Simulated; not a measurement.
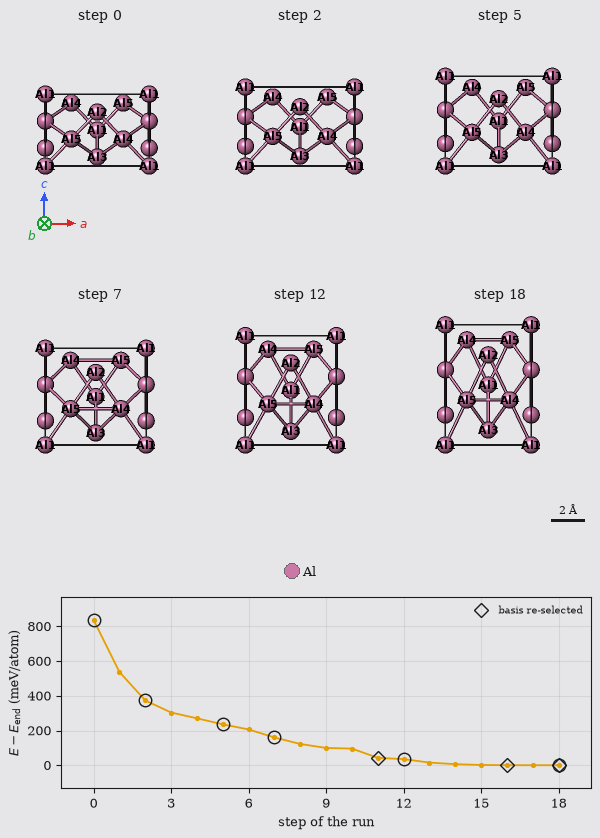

Frames of a relaxation of a crystal of Al (a generated structure, set up in I4_1/amd) (coarse preliminary run), marked on the history of the run. A ball-and-stick model of the conventional cell (2 times the calculation's cell), seen along the b axis. Lengths and directions refer to the drawn axes.

These are results of an electronic-structure code, DFT PBE, scalar-relativistic, plane waves, PAW, not measurements.

Input
```yaml
crystal:
  lattice:
    - [-3.20907609, 3.20907609, 2.22209422]
    - [3.20907609, -3.20907609, 2.22209422]
    - [3.20907609, 3.20907609, -2.22209422]
  atoms:
    - { symbol: Al, position: [0.0, 0.0, 0.0] }
    - { symbol: Al, position: [0.75, 0.25, 0.5] }
    - { symbol: Al, position: [0.375, 0.625, 0.75] }
    - { symbol: Al, position: [0.375, 0.125, 0.75] }
    - { symbol: Al, position: [0.375, 0.625, 0.25] }
    - { symbol: Al, position: [0.875, 0.625, 0.25] }
basis:
  ecutwfc: 420
kpoints:
  mp_grid: { grid: [6, 6, 6] }
hamiltonian:
  xc: pbe
scf:
  occupations: { method: gaussian, width: 0.1 }
  lower_state_search: "off"
output:
  forces: true
  stress: true
  eigenvalues: true
relax:
  adjacent_minimum: "off"
  f_tol: 0.04
  max_steps: 70
  cell: { stress_tol: 0.4 }
```

Run as
```bash
dft run input.yaml --threads 1 --pin off --max-ram 2560MiB --backend cpu --events-out ev --progress --plain --runs-dir out
```

> Describe the path.

The energy falls by 837 meV per atom in 15 accepted moves (18 points after the start). All forces vanish by symmetry, so only the cell relaxes. The pressure goes from 35.50 to 0.01 GPa. The SCF was repeated 3 times at an unchanged geometry on a basis and grid sized afresh for the cell, which shifted the energy by 53.4 meV per atom at most. No atom moves by more than 0.005 Å relative to the cell. The drawn cell changes as follows: a = b 6.418 → 5.303 Å (−17.4 %), c 4.444 → 7.430 Å (+67.2 %); the volume changes by +14.2 %. Some distances before and after: Al1–Al3 2.313 → 3.086 Å, Al3–Al6 3.209 → 2.652 Å, Al3–Al4 2.527 → 2.639 Å. Among the angles between lasting bonds that change: Al4–Al3–Al5 101.1° → 119.7°, Al4–Al3–Al5 78.9° → 60.3°. The space group, which depends on the tolerance, stays I4_1/amd (No. 141). Energy changes below include the shifts from bases selected anew. From step 0 to 2: volume +21.5 %, energy −463 meV per atom. From step 2 to 5: volume +8.9 %, energy −137 meV per atom. From step 5 to 7: volume −4.3 %, energy −75.7 meV per atom. From step 7 to 12: volume −7.7 %, energy −125 meV per atom. From step 12 to 18: volume −2.4 %, energy −35.2 meV per atom.

```csv
step,"E − E(0), meV/atom","pressure, GPa","volume, Å³/atom",note
0,0.00,35.50,15.256,
1,-299.28,20.05,16.890,
2,-463.48,9.65,18.531,
3,-532.88,3.27,19.973,
4,-566.41,1.80,20.165,
5,-600.83,0.37,20.188,
6,-630.43,-0.11,19.854,
7,-676.58,-0.50,19.326,
8,-714.22,0.10,18.519,
9,-737.05,0.78,17.811,
10,-740.74,0.33,17.669,
11,-794.13,1.25,17.669,"same geometry, new basis"
12,-801.36,0.08,17.841,
13,-821.35,1.29,17.244,
14,-830.44,2.23,16.904,
15,-835.08,0.05,17.395,
16,-836.27,0.11,17.395,"same geometry, new basis"
17,-836.53,0.01,17.415,
18,-836.53,0.01,17.415,"same geometry, new basis"
```

The PBE cell relaxation behind this (6 atoms in its input) needed 47 s of wall time on one thread of AMD EPYC 7R43 (Zen 3), with a peak memory of 0.42 GiB. The host was shared, so the time is rough. The program was a development build.
